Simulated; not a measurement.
LuGe₂: several calculations on one system

Part 1: Relaxation

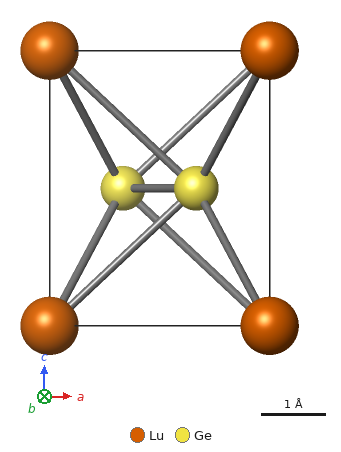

Starting structure of a crystal of LuGe₂ (built on the AlB2 type). Style: ball-and-stick. Shown: the cell of the calculation, along the b axis.

Theory: DFT PBE, scalar-relativistic, plane waves, PAW.

Input file:
```yaml
crystal:
  lattice:
    - [4.0057069714, 0.0, 0.0]
    - [-2.0028534857, 3.4690439973, 0.0]
    - [0.0, 0.0, 4.337227545]
  atoms:
    - { symbol: Lu, position: [0.0, 0.0, 0.0] }
    - { symbol: Ge, position: [0.3333333333, 0.6666666667, 0.5] }
    - { symbol: Ge, position: [0.6666666667, 0.3333333333, 0.5] }
basis:
  ecutwfc: 420
  ecutrho_ratio: 4
kpoints:
  mp_grid: { grid: [10, 10, 8] }
hamiltonian:
  xc: pbe
scf:
  occupations: { method: gaussian, width: 0.05 }
output:
  forces: true
  stress: true
  eigenvalues: true
relax:
  f_tol: 0.01
  max_steps: 60
  cell: { stress_tol: 0.04 }
```

Command:
```bash
dft run input.yaml --threads 2 --pin off --max-ram 2662MiB --backend cpu --events-out ev --progress --plain --runs-dir out
```

> Where does the relaxation end?

After 6 accepted moves (8 points after the start) the energy has fallen by 0.851 eV per cell of the calculation. All forces vanish by symmetry, so only the cell relaxes. The pressure goes from 9.04 to 0.01 GPa. The SCF was repeated twice at an unchanged geometry on a basis and grid sized afresh for the cell, which shifted the energy by 6.1 meV per cell of the calculation at most. No atom moves by more than 0.005 Å relative to the cell. The volume changes by +4.6 %, with a = b 4.006 → 4.401 Å (+9.9 %), c 4.337 → 3.759 Å (−13.3 %). Near-neighbour distances that change, for instance: Ge2–Ge3 2.313 → 2.541 Å, Lu1–Ge2 3.170 → 3.160 Å. The space group stays P6/mmm (No. 191). Cost: 45 s on 2 threads of Arm Neoverse V2, with other jobs on the host, peak memory 0.43 GiB.

Step by step:

```json
{"step": "0", "E − E(0), meV/atom": "0.00", "pressure, GPa": "9.04", "volume, Å³/atom": "20.090", "note": ""}
{"step": "1", "E − E(0), meV/atom": "-178.96", "pressure, GPa": "3.88", "volume, Å³/atom": "20.719", "note": ""}
{"step": "2", "E − E(0), meV/atom": "-257.49", "pressure, GPa": "1.64", "volume, Å³/atom": "20.800", "note": ""}
{"step": "3", "E − E(0), meV/atom": "-279.42", "pressure, GPa": "1.33", "volume, Å³/atom": "20.568", "note": ""}
{"step": "4", "E − E(0), meV/atom": "-281.45", "pressure, GPa": "0.21", "volume, Å³/atom": "20.926", "note": ""}
{"step": "5", "E − E(0), meV/atom": "-281.48", "pressure, GPa": "0.02", "volume, Å³/atom": "20.972", "note": ""}
{"step": "6", "E − E(0), meV/atom": "-283.53", "pressure, GPa": "0.19", "volume, Å³/atom": "20.972", "note": "same geometry, new basis"}
{"step": "7", "E − E(0), meV/atom": "-283.57", "pressure, GPa": "0.01", "volume, Å³/atom": "21.017", "note": ""}
{"step": "8", "E − E(0), meV/atom": "-283.58", "pressure, GPa": "0.01", "volume, Å³/atom": "21.017", "note": "same geometry, new basis"}
```

Final geometry:

```
Lu Ge
1.0
     4.40105    0.00000    0.00000
    -2.20052    3.81142    0.00000
     0.00000    0.00000    3.75873
Lu Ge
1 2
Direct
  0.00000 0.00000 0.00000
  0.33333 0.66667 0.50000
  0.66667 0.33333 0.50000
```

After the run, drawn alike:

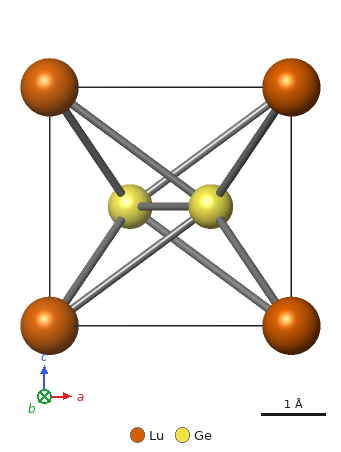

Part 2: A change

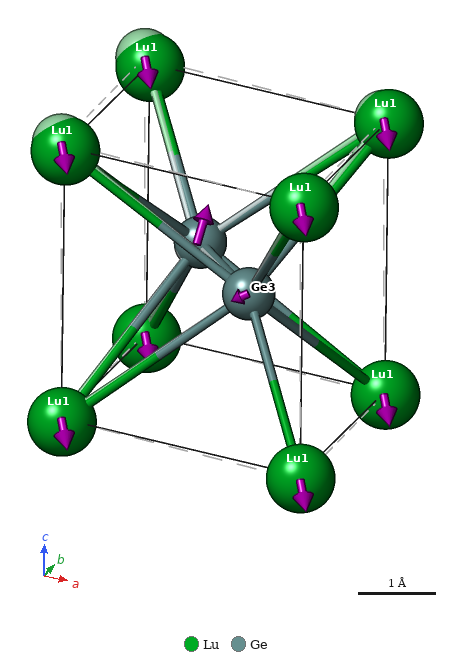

A crystal of LuGe2 (built on the AlB2 type), drawn pale, and a changed version of it, drawn solid. The purple arrows show how the atoms are displaced (without the part that the change of the cell carries along), magnified 10 times. Besides, the cell is strained by +0.9 % roughly along [3 2 2], −0.4 % along [0 2 −1], −2.5 % along [2 0 −3] (volume −2.0 %). A ball-and-stick model of the cell of the calculation, seen slightly off an axis.

All numbers below come from an electronic-structure code, DFT PBE, scalar-relativistic, plane waves, PAW. (plane-wave cutoff 420 eV; k-point mesh 10 × 10 × 8; occupations gaussian; smearing width 0.05 eV; no spin polarisation)

**Describe the displacements and the computed response.**

Atoms are displaced by up to 0.06 Å (root mean square over those that move 0.05 Å) relative to the cell: Lu 0.05 Å along [1 −1 −2]. No relaxation follows. The energy rises by 9.8 meV per atom. The pressure goes from 0.0 to 1.6 GPa. The principal stresses (compression positive) are 2.6 GPa roughly along [−1 0 3], 1.6 GPa roughly along [1 3 −1], 0.6 GPa along [3 1 1]. The largest force is 0.37 eV/Å, on the Lu atom, roughly along [−1 1 3]. The forces mostly point back along the displacements (cosine −0.84). Among the bonded contacts that change: Ge–Lu 3.160 → 3.003 to 3.244 Å, Ge–Ge 2.541 → 2.498 to 2.576 Å. The space group (tolerance 0.01 Å) goes from P6/mmm (No. 191) to P1 (No. 1).

Part 3: Distortion

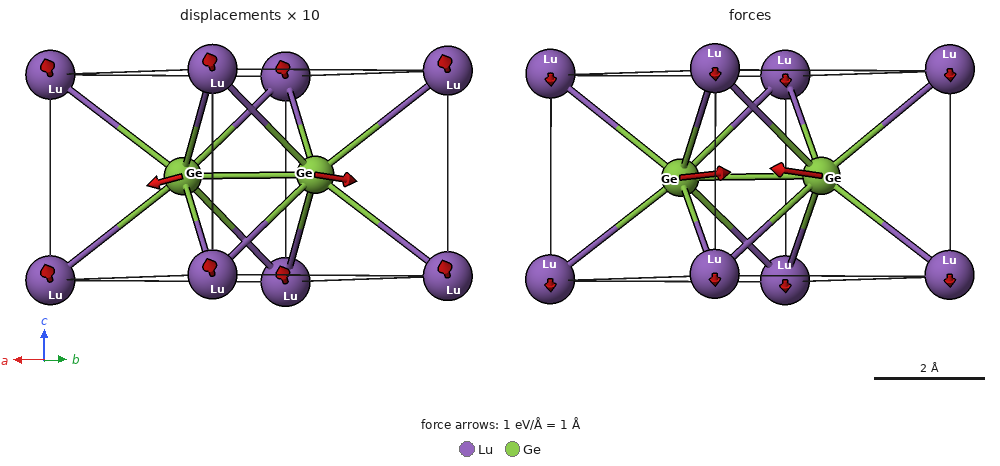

Left: crystalline LuGe2 (built on the AlB2 type), with red arrows for the displacements applied to it (without the part that the change of the cell carries along). Right: the displaced structure with the computed forces. Besides, the cell is strained by +1.2 % roughly along b, +0.2 % along [1 0 −3], −1.3 % along [3 2 1] (volume 0.0 %). A ball-and-stick model of the cell of the calculation, seen from a free direction.

The calculation used DFT PBE, scalar-relativistic, plane waves, PAW. Set-up: plane-wave cutoff 420 eV; k-point mesh 10 × 10 × 8; occupations gaussian; smearing width 0.05 eV; no spin polarisation.

Question: Where do the forces point?

Answer: Atoms are displaced by up to 0.09 Å (root mean square over those that move 0.07 Å) relative to the cell: Lu 0.05 Å along [1 1 1]. No relaxation follows. Energy change: +32.3 meV per atom. Pressure: 0.0 GPa before, 0.9 GPa after. The principal stresses (compression positive) are 3.8 GPa along [3 2 0], −0.2 GPa along c, −1.0 GPa roughly along [−1 3 0]. The largest force is 1.1 eV/Å, on a Ge atom. The forces mostly point back along the displacements (cosine −0.92). Some distances before and after: Ge–Ge 2.541 → 2.378 to 2.688 Å, Ge–Lu 3.160 → 3.092 to 3.243 Å. The space group (tolerance 0.01 Å) goes from P6/mmm (No. 191) to P1 (No. 1).
